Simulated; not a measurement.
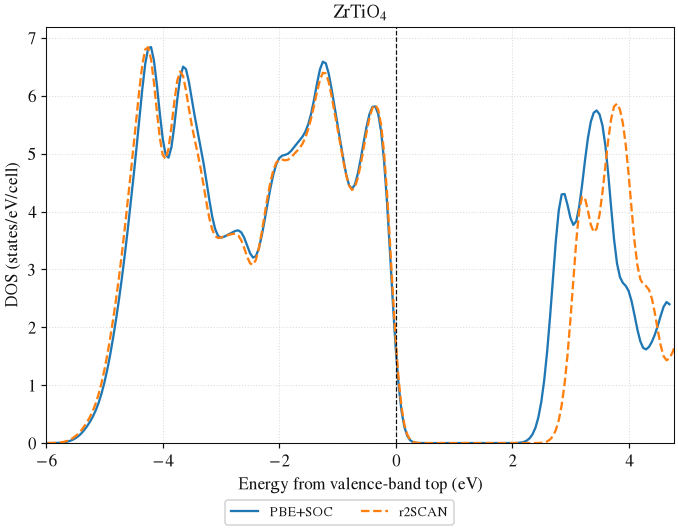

Total densities of states of ZrTiO4, space group P-4m2 (No. 115), 6 atoms in the cell, tetragonal host type, by two methods on the same cell. The curves are built from the levels of the k mesh with Gaussians 0.3 eV wide, which also blur the band edges. Each is counted from its own valence-band top.

Q: What changes from one method to the other?

A: PBE+SOC gives a gap of 2.42 eV and r2SCAN gives a gap of 2.81 eV.

Settings. PBE+SOC: DFT, PBE with spin-orbit coupling, plane waves, PAW, 8×8×6 k mesh, 420 eV cutoff. r2SCAN: DFT, r2SCAN, plane waves, PAW, no spin polarisation, 8×8×6 k mesh, 500 eV cutoff.

Cost: of two timed runs behind this, the shorter took 7.1 s of wall time and the longer 18 s, on 4 threads of Intel Xeon Platinum 8259CL (Skylake/Cascade Lake). Shared machines; development build.
